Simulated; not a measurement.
```
Ge S
1.0
     5.43480    0.00000    0.00000
     0.00000    5.43480    0.00000
     0.00000    0.00000    5.43480
Ge S
4 4
Cartesian
  0.0000 0.0000 0.0000
  2.7174 2.7174 0.0000
  2.7174 0.0000 2.7174
  0.0000 2.7174 2.7174
  2.7174 0.0000 0.0000
  0.0000 2.7174 0.0000
  0.0000 0.0000 2.7174
  2.7174 2.7174 2.7174
```

Space group Fm-3m; started from the CuPt (L1_1)_166 prototype, which need not be the ambient phase.

The calculation used DFT PBE, scalar-relativistic, plane waves, PAW.

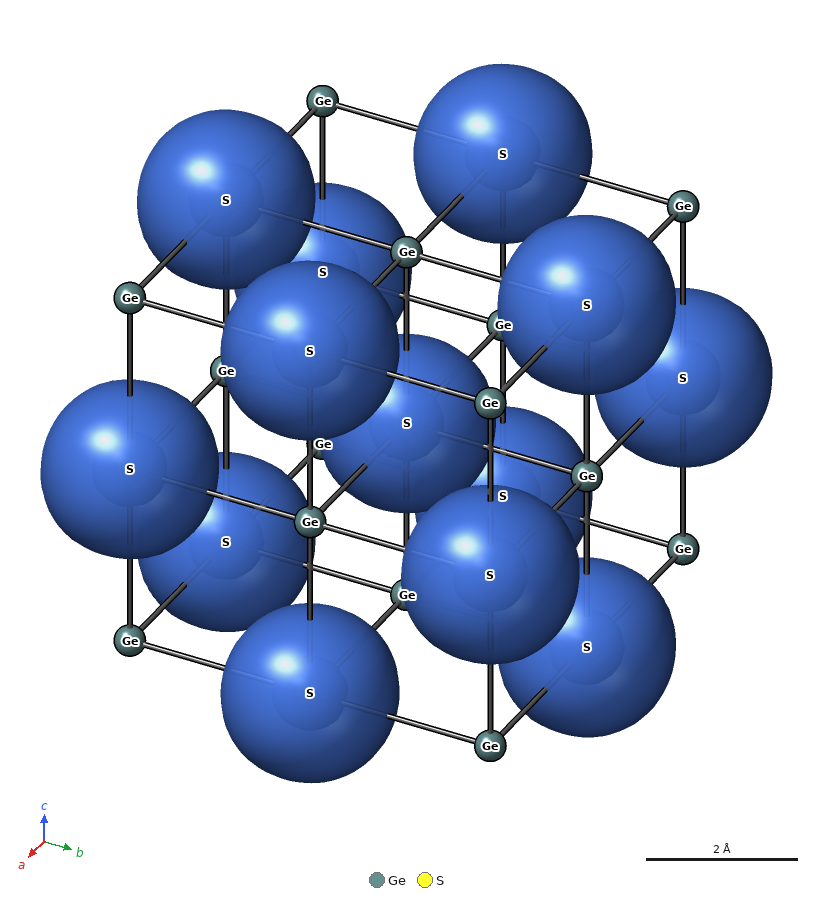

GeS. Isosurface of the electron localisation function at 0.65 (blue), seen at an oblique angle. Only the valence region is drawn (cores and ρ < 0.01 e/Å³ removed). Sticks mark near contacts.

Core electrons are frozen (PAW), and the valence fields are smoothed inside the atomic spheres.

### Where are the electrons localised?

At this value the surface marks out four regions wrapped around S (the valence shell of each), counted in one cell of 8 atoms. Regions shared between cells count once. Profiles from the grid: Ge–S (2.72 Å): the ELF peaks at about 0.85 in the valence shell of S, 0.8 Å from its nucleus, and drops to about 0.40 between the two atoms.

The PBE cell relaxation behind this (2 atoms in its input) took 4.6 s (wall time) on one thread of AMD EPYC 9R45 (Zen 5), with a peak memory of 0.41 GiB. Command: `dft run input.yaml --threads 1 --pin off --max-ram 2560MiB --backend cpu --events-out ev --progress --plain --runs-dir out`. The host was shared, so the time is rough. The program was a development build.
